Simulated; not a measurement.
```
Na H
1.0
     3.93848    0.00000    0.00000
    -1.96924    3.41083    0.00000
     0.00000    0.00000    4.81271
Na H
2 2
Direct
  0.33333 0.66667 0.75000
  0.66667 0.33333 0.25000
  0.33333 0.66667 0.25000
  0.66667 0.33333 0.75000
```

Space group P6₃/mmc; a cell that goes back to a database of computed crystals (as listed there, or changed since), not necessarily the ambient phase; started from the BeO-186 prototype, which need not be the ambient phase.

Method: DFT, r2SCAN+rVV10, plane waves, PAW.

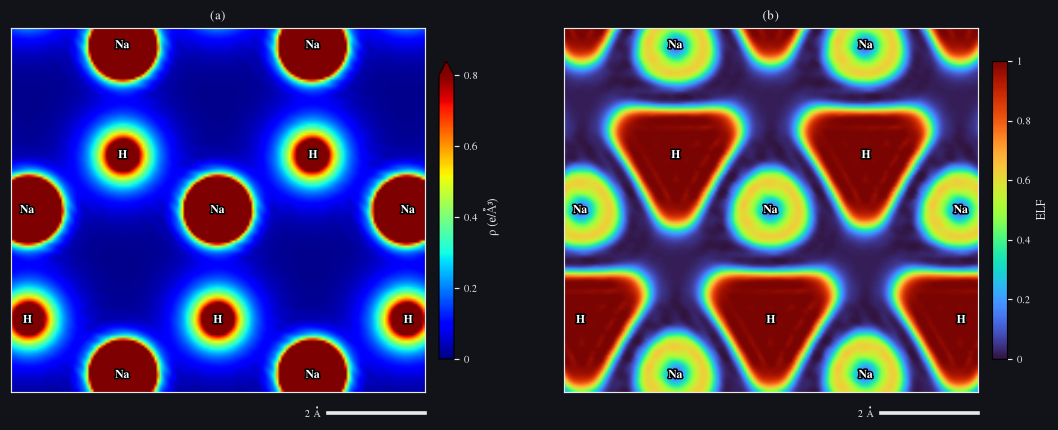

NaH. (a) valence electron density; (b) ELF on the (001) plane of the conventional cell.

In a PAW calculation such maps are meaningful between the atoms, not at the nuclei.

Describe what can be read from this map.

- Atoms in the plane: Na and H.
- Na–H (2.27 Å): the density is about 0.1 e/Å³ at the midpoint; the ELF climbs to about 1 towards the hydrogen (an ionic contact to a hydride ion).
- Between the atoms the lowest density in this plane is 0.01 e/Å³.
- The features right at Na lie inside the PAW spheres, where the map follows smoothed inner orbitals and isn't to be read closely.

Does the calculation make it a metal, or give it a gap?

It is gapped, with a Kohn–Sham gap of 3.6 eV at the computed k-points, an upper bound to the gap of this method.

The r2SCAN+rVV10 relaxation behind this (4 atoms in its input) took 13 s on 2 threads of AMD EPYC 7R13 (Zen 3), with a peak memory of 0.71 GiB. Command: `dft run input.yaml --threads 2 --pin off --max-ram 29491MiB --backend cpu --events-out ev --progress --plain --runs-dir out`. The host was shared with other jobs. The program was a development build.
